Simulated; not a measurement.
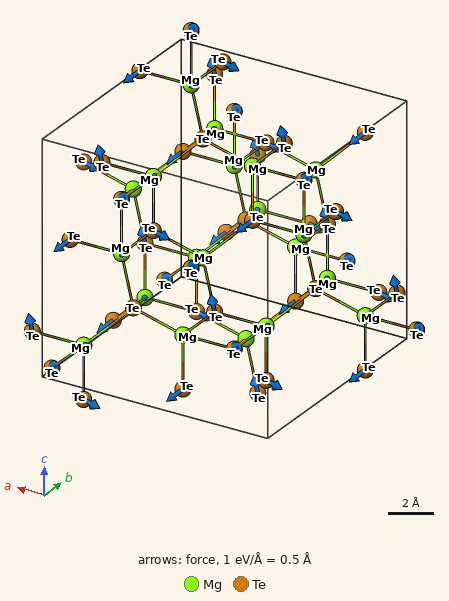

Starting geometry of a crystal of MgTe (a generated structure, set up in F-43m) (coarse preliminary run) with the computed forces as blue arrows. Style: ball-and-stick. Shown: the conventional cell (4 times the calculation's cell), from a free direction. Lengths and directions refer to the drawn axes.

The calculation used DFT PBE, scalar-relativistic, plane waves, PAW.

Input file:
```yaml
crystal:
  lattice:
    - [0.0, 5.91844318, 5.91844318]
    - [5.91844318, 0.0, 5.91844318]
    - [5.91844318, 5.91844318, 0.0]
  atoms:
    - { symbol: Mg, position: [0.75, 0.75, 0.75] }
    - { symbol: Mg, position: [0.11401671, 0.65794986, 0.11401671] }
    - { symbol: Mg, position: [0.11401671, 0.11401671, 0.11401671] }
    - { symbol: Mg, position: [0.65794986, 0.11401671, 0.11401671] }
    - { symbol: Mg, position: [0.11401671, 0.11401671, 0.65794986] }
    - { symbol: Te, position: [0.88598329, 0.88598329, 0.34205014] }
    - { symbol: Te, position: [0.88598329, 0.88598329, 0.88598329] }
    - { symbol: Te, position: [0.34205014, 0.88598329, 0.88598329] }
    - { symbol: Te, position: [0.88598329, 0.34205014, 0.88598329] }
    - { symbol: Te, position: [0.25, 0.25, 0.25] }
basis:
  ecutwfc: 420
kpoints:
  mp_grid: { grid: [4, 4, 4] }
hamiltonian:
  xc: pbe
scf:
  occupations: { method: gaussian, width: 0.1 }
  lower_state_search: "off"
output:
  forces: true
  stress: true
  eigenvalues: true
relax:
  adjacent_minimum: "off"
  f_tol: 0.04
  max_steps: 70
  cell: { stress_tol: 0.4 }
```

Run as
```bash
dft run input.yaml --threads 1 --pin off --max-ram 2560MiB --backend cpu --events-out ev --progress --plain --runs-dir out
```

### Is this structure relaxed? If not, where do the atoms go?

It isn't relaxed: the largest force vector, on Te atoms, is 1.90 eV/Å. The atoms end up moving mostly along the starting forces (cosine between the two patterns 0.88). Over 4 accepted moves (5 points after the start) the energy falls by 79.6 meV per atom. The largest force component goes from 1.1 to 0.0031 eV/Å. The pressure goes from 3.37 to −0.02 GPa. The SCF was repeated once at an unchanged geometry on a basis and grid sized afresh for the cell, which shifted the energy by 0.2 meV per atom at most. The largest moves relative to the cell, 0.13 Å, are those of Te6, Te7, Te8 and Te9. Te7 goes along [−1 1 −1]. Largest moves by element: Te 0.13 Å, Mg 0.03 Å. The drawn cell changes as follows: a = b = c 11.837 → 12.183 Å (+2.9 %); the volume changes by +9.0 %. Near-neighbour distances that change, for instance: Mg2–Te6 2.699 → 2.837 Å, Mg2–Te10 2.788 → 2.903 Å, Mg1–Te6 2.788 → 2.739 Å. Among the angles between lasting bonds that change: Mg2–Te8–Mg3 90.0° → 86.1°, Te6–Mg4–Te7 90.0° → 93.8°, Mg1–Te8–Mg2 125.3° → 128.0°. The space group stays F-43m (No. 216). Cost: 2.4 min on 1 thread of Arm Neoverse V1, with other jobs on the host, peak memory 0.68 GiB.
